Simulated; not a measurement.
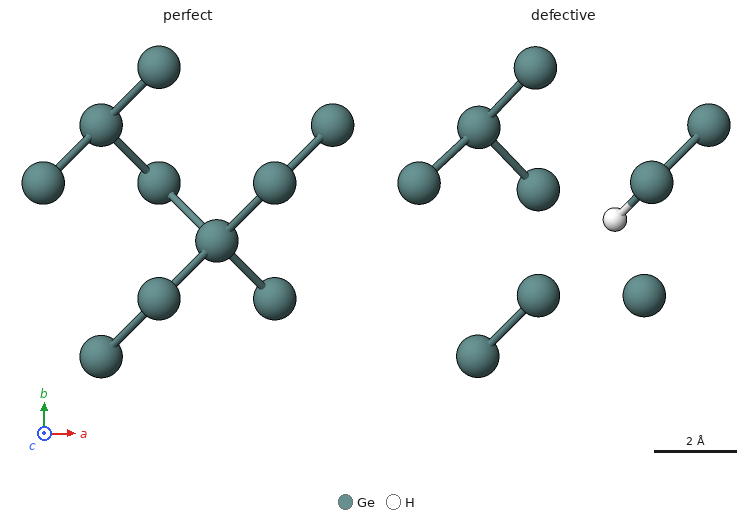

Left: perfect Ge. Right: the same region with a pair of point defects, after relaxing the atoms in a supercell of 64 sites. Style: ball-and-stick. Shown: the atoms within 4.6 Å of one point, in a slice 4.2 Å thick across the line of sight, along the c axis.

Computed with an electronic-structure code, DFT, PBEsol, PAW, plane waves. Settings: plane-wave cutoff 420 eV; k-point mesh 1 × 1 × 1; mesh shifted by (0.25, 0.25, 0.25); collinear spin. Fermi-Dirac smearing of 0.01 eV. A uniform background neutralises the charged cell. The axes drawn are those of the host's conventional cell.

Which defect is it?

Answer. A germanium atom is taken out (a vacancy) and an extra hydrogen atom is put between the host's atoms (an interstitial), the two sites 2.0 Å apart.

The charge state of the cell is +1.

What does the relaxation do around it?

Answer. Around the empty Ge site the host had 4 Ge at 2.46 Å; after relaxation the nearest atoms are 1 H at 0.92 Å. The H atom starts at a place that has, in the undisturbed host, about 1 Ge at 2.05 Å around it and ends with 1 Ge at 1.57 Å. Of the host's atoms, a germanium atom moves furthest from its site, by 0.20 Å. The H atom itself moves about 1.92 Å from where it was put, the exact value depending on how a shift of the host is counted. The cell ends without a net magnetic moment.

Limits of the set-up: the cell is charged, on a uniform background, and energies carry no finite-size correction.

Timing: the PBEsol relaxation behind this (64 atoms in its input) took 32 s on one NVIDIA GB300 GPU, with 8 threads of Arm Neoverse V2. The command was `dft run in.yaml --threads 8 --pin off --max-ram 118750MiB --runs-dir r --events-out ev --progress --plain --backend cuda --devices 0,`. The machine was shared, and the program was a development build.
